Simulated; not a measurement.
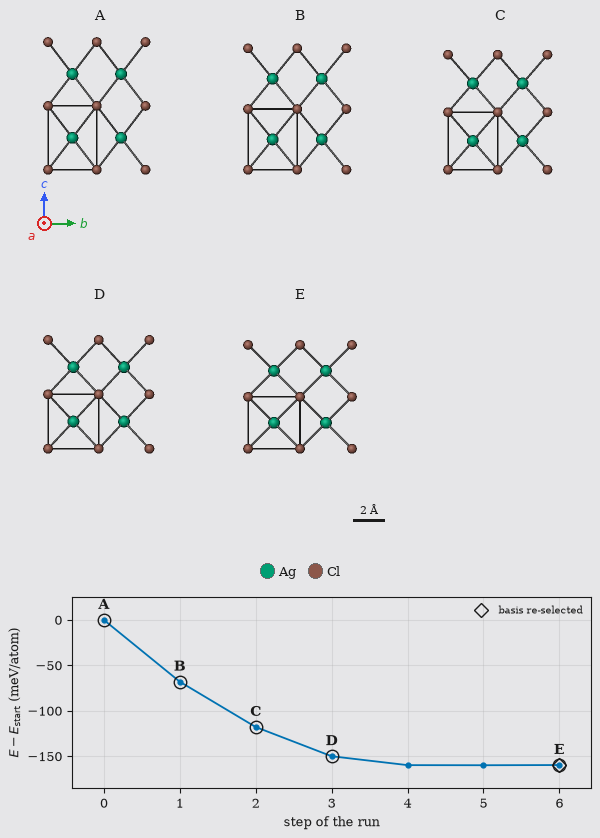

Frames of a relaxation of a crystal of AgCl (built on the CuAu (L1_0)_123 type), marked on the history of the run. The picture is a ball-and-stick view of the cell of the calculation, repeated 1 × 2 × 2 with one cell outlined, seen along the a axis.

Case: CuAu (L1_0) type (P4/mmm, No. 123).

The calculation used DFT PBE, scalar-relativistic, plane waves, PAW. Settings: plane-wave cutoff 420 eV; k-point mesh 18 × 18 × 14; occupations gaussian; smearing width 0.1 eV; no spin polarisation; cell and atoms relaxed; force threshold 0.01 eV/Å; at most 80 steps.

> Describe the path.

The atoms keep their places relative to the cell (all moves are under 0.005 Å). Cell: a = b 3.217 → 3.432 Å (+6.7 %), c 4.217 → 3.431 Å (−18.7 %). Volume −7.5 %. Among the contacts that change: Ag–Cl 3.102 → 2.972 Å. The space group (tolerance 0.01 Å) goes from P4/mmm (No. 123) to Pm-3m (No. 221). After 5 accepted moves (6 points after the start) the energy has fallen by 160 meV per atom. All forces vanish by symmetry, so only the cell relaxes. The pressure goes from −2.73 to −0.01 GPa. The SCF was repeated once at an unchanged geometry on a basis and grid sized afresh for the cell, which shifted the energy by 0.2 meV per atom at most. Energy changes below include the shifts from bases selected anew. From step 0 to 1: volume −3.1 %, energy −67.9 meV per atom. From step 1 to 2: volume −3.2 %, energy −49.8 meV per atom. From step 2 to 3: volume −1.7 %, energy −32.1 meV per atom. From step 3 to 6: volume +0.3 %, energy −9.7 meV per atom.

```
step  E − E(0), meV/atom  pressure, GPa  volume, Å³/atom                      note
   0                0.00          -2.73           21.829                          
   1              -67.90          -1.77           21.144                          
   2             -117.74          -0.54           20.477                          
   3             -149.87           0.19           20.133                          
   4             -159.64           0.06           20.171                          
   5             -159.75           0.00           20.198                          
   6             -159.54          -0.01           20.198  same geometry, new basis
```

Timing: the PBE cell relaxation behind this (2 atoms in its input) took 1.9 min (wall time) on one thread of Arm Neoverse V2, with a peak memory of 0.54 GiB. The command was `dft run input.yaml --threads 1 --pin off --max-ram 2560MiB --backend cpu --events-out ev --progress --plain --runs-dir out`. The host was shared, so the time is rough. The program was a development build.
